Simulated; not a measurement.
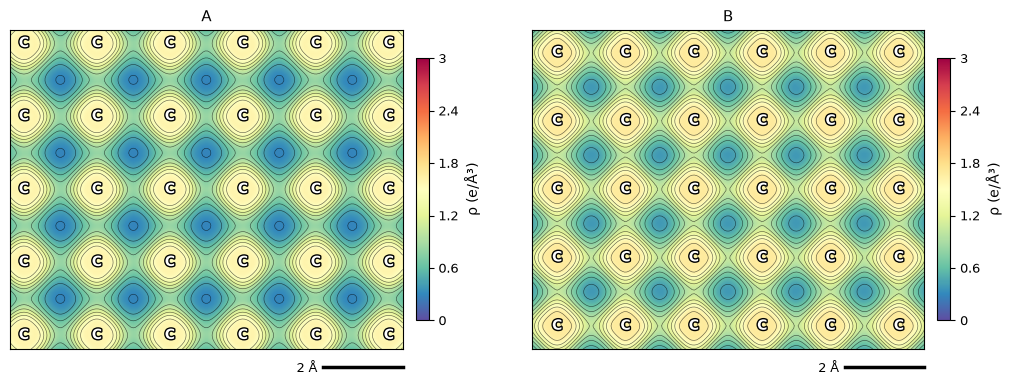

C. The valence electron density of two cells that differ in size, on the (001) plane of each (indices in the axes of the calculation cell), at one length scale and on one colour scale: A has 6.3 Å³ an atom and B 5.1.

The calculation used DFT, revPBE, plane waves (420 eV) with PAW, scalar-relativistic.

Core electrons are frozen (PAW), and the valence fields are smoothed inside the atomic spheres.

The larger cell:

```
C
1.0
     1.84385    0.00000    0.00000
     0.00000    1.84385    0.00000
     0.00000    0.00000    1.84385
C
1
Cartesian
  0.0000 0.0000 0.0000
```

The smaller cell: a = 1.727 Å, b = 1.727 Å, c = 1.727 Å, α = 90.00°, β = 90.00°, γ = 90.00°.

### What changes from the larger cell to the smaller?

From the larger cell to the smaller, C–C goes from 1.84 to 1.73 Å, and the density at its midpoint from 0.82 to 1 e/Å³; the pressure goes from −26 to 36 GPa.

Time and hardware: of two timed runs behind this (revPBE equation of state), the shorter took 0.59 s of wall time and the longer 0.6 s, on 2 threads of AMD EPYC 9R45 (Zen 5). The hosts were shared, so the times are rough. The program was a development build.
